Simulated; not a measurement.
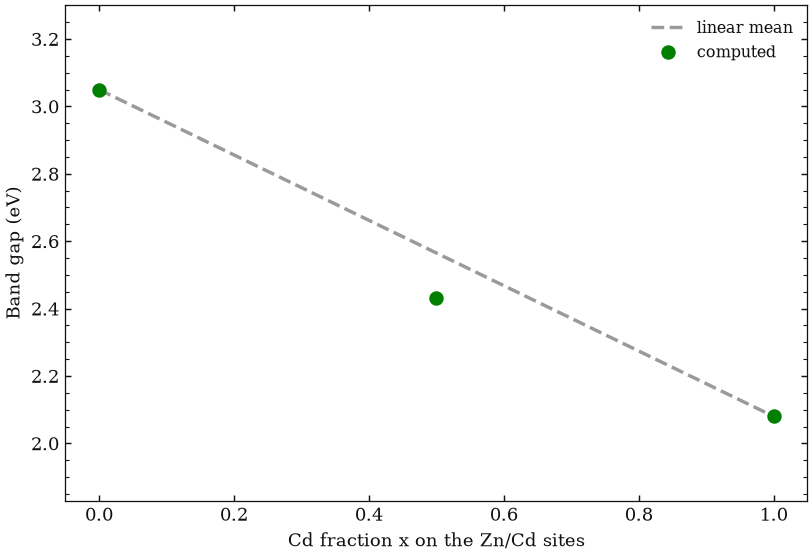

Band gap against composition for ordered alloys between ZnSe (x = 0) and CdSe (x = 1) on the zincblende lattice, each cell relaxed with r2SCAN. Gaps are the smallest over the k points computed, and direct or indirect in the zone of each ordered cell. Computed with an electronic-structure code: PBE0, built-in PAW set, no spin polarisation, no spin-orbit coupling.

Question: How large is the bowing?

Answer: With b = (linear mean − gap)/[x(1 − x)], the cells give 0.5 eV for ZnCdSe2 (CuAu order).

```csv
cell,x,atoms,space group,volume (Å³/atom),gap (eV),kind
ZnSe,0.00,2,F-43m,22.72,3.05,direct
ZnCdSe2,0.50,4,P-4m2 (CuAu order),25.65,2.43,direct
CdSe,1.00,2,F-43m,28.87,2.08,direct
```

The end compounds differ by 8.3 % in lattice parameter (cube root of the volume). Small ordered cells aren't random alloys; their gaps depend on the ordering. Spin-orbit coupling is left out, which matters for Se. The PAW data sets were made with another functional. ZnSe and ZnCdSe2: the k mesh is thin for exact exchange. ZnCdSe2: the cell was built by a generator and needn't be a form met in nature. The usual form of CdSe is wurtzite, though both occur.

Time and hardware: 3 timed runs behind this (PBE0 single point; inputs of 2 to 4 atoms) took 76 s to 4 min of wall time each, on 2 threads of Arm Neoverse V1 (where recorded). Launch command: `dft run input.yaml --threads 2 --pin off --max-ram 2211MiB --backend cpu --events-out ev --progress --plain --runs-dir out`. Some hosts were shared, so the times are rough. The program was a development build.
